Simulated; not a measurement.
# Calculations on VP2

### Relaxation

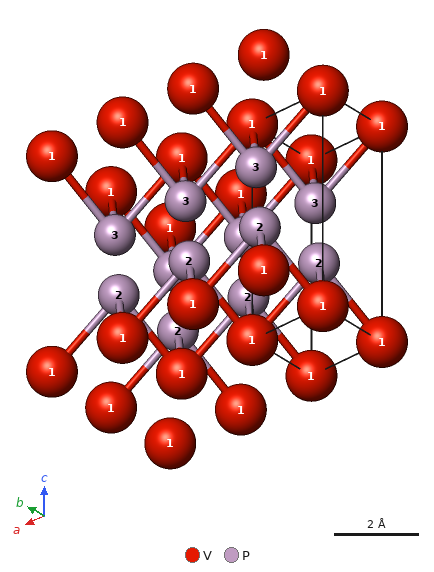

Solid VP₂ (built on the CdI2 type), before the relaxation. A ball-and-stick model of the cell of the calculation, repeated 3 × 2 × 1 with one cell outlined, seen from a free direction.

Case: volume × 1.100.

All numbers below come from DFT PBE, scalar-relativistic, plane waves, PAW.

Input
```yaml
crystal:
  lattice:
    - [3.0942373099, 0.0, 0.0]
    - [-1.547118655, 2.6796881157, 0.0]
    - [0.0, 0.0, 5.399200326]
  atoms:
    - { symbol: V, position: [0.0, 0.0, 0.0], spin: 0.05 }
    - { symbol: P, position: [0.3333333333, 0.6666666667, 0.306640296] }
    - { symbol: P, position: [0.6666666667, 0.3333333333, 0.693359704] }
basis:
  ecutwfc: 420
  ecutrho_ratio: 4
kpoints:
  mp_grid: { grid: [12, 12, 8] }
hamiltonian:
  xc: pbe
scf:
  occupations: { method: gaussian, width: 0.05 }
output:
  forces: true
  stress: true
  eigenvalues: true
  populations: true
magnetization:
  spin_polarized: true
relax:
  f_tol: 0.01
  max_steps: 40
  cell: { stress_tol: 0.1, fix: [volume] }
```

Command:
```bash
dft run input.yaml --threads 2 --pin off --max-ram 2662MiB --backend cpu --events-out ev --progress --plain --runs-dir out
```

Q: What does the optimiser find from here?

A: Over 3 accepted moves (4 points after the start) the energy falls by 5.9 meV per cell of the calculation. Largest force component: 0.23 eV/Å at the start, 0.0042 eV/Å at the end. Pressure: −8.88 GPa at the start and −7.37 GPa at the end. At 1 point the geometry stayed and the basis and grid were re-selected for the new cell (energy shift of less than 0.05 meV per cell of the calculation at most each time). The largest moves relative to the cell, 0.026 Å, are those of P2 and P3. P3 goes along +c. V stays in place. The drawn cell changes at constant volume: a = b 3.094 → 3.090 Å (−0.1 %), c 5.399 → 5.415 Å (+0.3 %). Among the contacts that change: V1–P2 2.436 → 2.419 Å. The space group stays P-3m1 (No. 164). The program noted that the starting moments weren't kept.

Final geometry:

```xyz
3
Lattice="3.0897 0.0000 0.0000 -1.5449 2.6758 0.0000 0.0000 0.0000 5.4149" Properties=species:S:1:pos:R:3 pbc="T T T"
V    -1.5449    2.6758    5.4149
P     0.0000    1.7839    1.6340
P     1.5449    0.8919    3.7809
```

### Relaxation

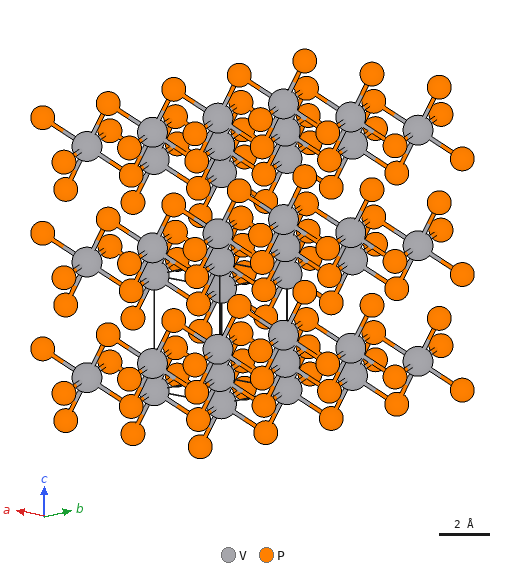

Starting structure of crystalline VP₂ (built on the CdI2 type). Style: ball-and-stick. Shown: the cell of the calculation, repeated 2 × 3 × 2 with one cell outlined, from a free direction.

Method: DFT PBE, scalar-relativistic, plane waves, PAW.

Input
```yaml
crystal:
  lattice:
    - [3.0762226477, 0.0, 0.0]
    - [-1.5381113239, 2.6640869606, 0.0]
    - [0.0, 0.0, 4.9625855921]
  atoms:
    - { symbol: V, position: [0.0, 0.0, 0.0], spin: 1.0 }
    - { symbol: P, position: [0.3333333333, 0.6666666667, 0.252] }
    - { symbol: P, position: [0.6666666667, 0.3333333333, 0.748] }
basis:
  ecutwfc: 420
  ecutrho_ratio: 4
kpoints:
  mp_grid: { grid: [12, 12, 8] }
hamiltonian:
  xc: pbe
scf:
  occupations: { method: gaussian, width: 0.05 }
output:
  forces: true
  stress: true
  eigenvalues: true
  populations: true
magnetization:
  spin_polarized: true
relax:
  f_tol: 0.01
  max_steps: 60
  cell: { stress_tol: 0.04 }
```

Command:
```bash
dft run input.yaml --threads 2 --pin off --max-ram 2662MiB --backend cpu --events-out ev --progress --plain --runs-dir out
```

**Where does the relaxation end?**

The largest moves relative to the cell, 0.34 Å, are those of P2 and P3. P3 goes along −c. V stays in place. The drawn cell changes as follows: a = b 3.076 → 3.002 Å (−2.4 %), c 4.963 → 5.215 Å (+5.1 %); the volume changes by +0.1 %. Among the contacts that change: P2–P3 3.035 → 2.575 Å, V1–P2 2.172 → 2.396 Å, V1–V1 3.076 → 3.002 Å. Bond angles that change, for instance: P2–V1–P2 90.2° → 77.6°, P2–V1–P3 89.8° → 102.4°, V1–P2–V1 90.2° → 77.6°. The space group stays P-3m1 (No. 164). The energy falls by 1.848 eV per cell of the calculation in 7 accepted moves (9 points after the start). Largest force component: 5 eV/Å at the start, under 0.0001 eV/Å at the end. Pressure: 38.58 GPa at the start and 0.00 GPa at the end. At 2 points the geometry stayed and the basis and grid were re-selected for the new cell (energy shift of 0.5 meV per cell of the calculation at most each time). The program noted that the starting moments weren't kept.

Final geometry:

```
V P
1.0
     3.00201    0.00000    0.00000
    -1.50100    2.59981    0.00000
     0.00000    0.00000    5.21460
V P
1 2
Direct
  0.00000 0.00000 0.00000
  0.33333 0.66667 0.31736
  0.66667 0.33333 0.68264
```

After the run, drawn alike:

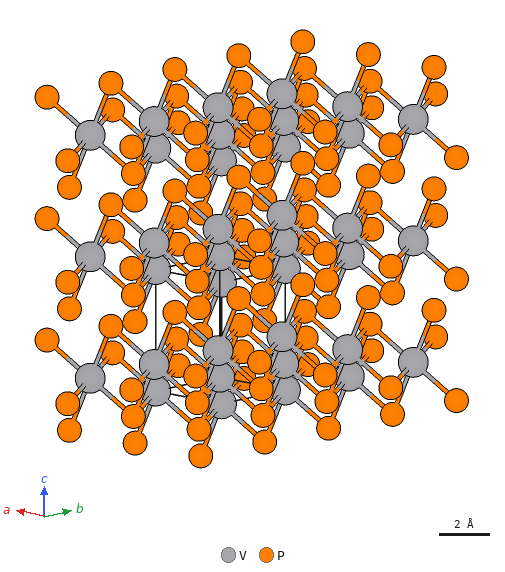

Limits of the set-up: without a dispersion correction the spacing of layers or molecules that only dispersion holds together is unreliable.

### A change

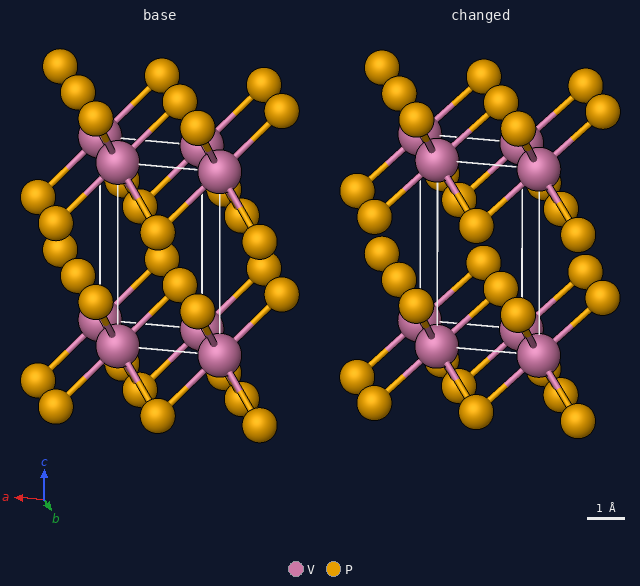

Left: solid VP2 (built on the CdI2 type). Right: the same structure after one change, at the same scale. The picture is a ball-and-stick view of the cell of the calculation, seen from a free direction.

The calculation used DFT PBE, scalar-relativistic, plane waves, PAW. Settings: plane-wave cutoff 420 eV; k-point mesh 12 × 12 × 8; occupations gaussian; smearing width 0.05 eV; collinear spin.

What was changed?

Answer. The cell is strained by +1.5 % along [−1 −1 3], +0.4 % roughly along [1 1 0], −0.9 % along [1 −2 0] (volume +1.0 %) and atoms are displaced by up to 0.14 Å (root mean square over those that move 0.12 Å) relative to the cell: V 0.09 Å roughly along [0 −3 −1]. No relaxation follows.

What does the change do?

Answer. Some distances before and after: P–V 2.396 → 2.231 to 2.446 Å. The space group (tolerance 0.01 Å) goes from P-3m1 (No. 164) to P1 (No. 1). Energy change: +80.5 meV per atom. Pressure: 0.0 GPa before, 8.7 GPa after. The principal stresses (compression positive) are 14.3 GPa along [1 0 1], 7.7 GPa roughly along b, 4.2 GPa roughly along [3 1 −1]. The largest force is 2 eV/Å, on a P atom. The forces point straight back along the displacements (cosine −0.98).

Limits of the set-up: without a dispersion correction the spacing of layers or molecules that only dispersion holds together is unreliable.

Wall-clock times with 3 atoms in the input: PBE fixed-volume relaxation, 37 s; PBE single point, 63 s; PBE cell relaxation, 70 s. They ran on 2 threads of Arm Neoverse V1. The times give a sense of scale, and aren't a controlled comparison. The hosts were shared, and the program was a development build.
